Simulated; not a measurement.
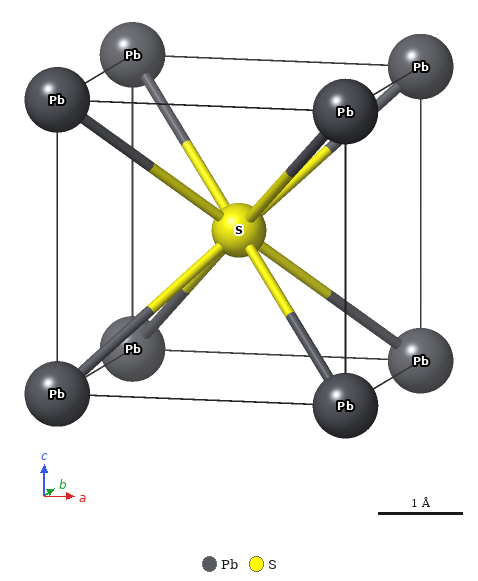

Lattice vibrations of solid PbS (a generated structure) at a fixed volume, at the zone centre. The picture is a ball-and-stick view of the cell of the calculation, seen slightly off an axis.

Method: DFT r2SCAN, scalar-relativistic, plane waves, PAW. Settings: plane-wave cutoff 500 eV; k-point mesh 12 × 12 × 12; occupations fermi dirac; smearing width 0.15 eV; no spin polarisation.

The frequencies depend somewhat on the k-mesh and the smearing.

Question: List the optical modes.

Answer: The calculation's cell holds 2 atoms, so there are 3 optical modes, in 1 level. The optical modes span T₁u. One level is unstable (imaginary frequency).

| level | symmetry | frequency (cm⁻¹) | activity |
| --- | --- | --- | --- |
| 1 | T₁u | 98i | infrared-active |

In this calculation the crystal has no gap, so free carriers would screen its infrared response.

The modes drawn as arrows (one member of each degenerate set):

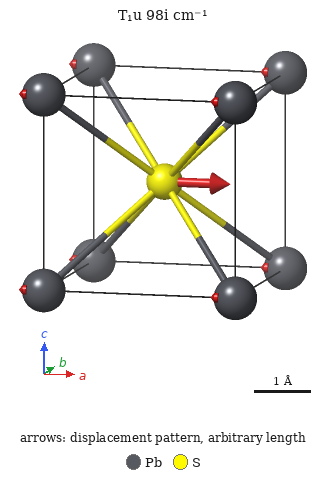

Run time: the r2SCAN phonon run behind this took 63 s of wall time on one thread of Intel Xeon 6975P-C (Granite Rapids), with a peak memory of 1.2 GiB. The host was shared with other jobs. The program was a development build.
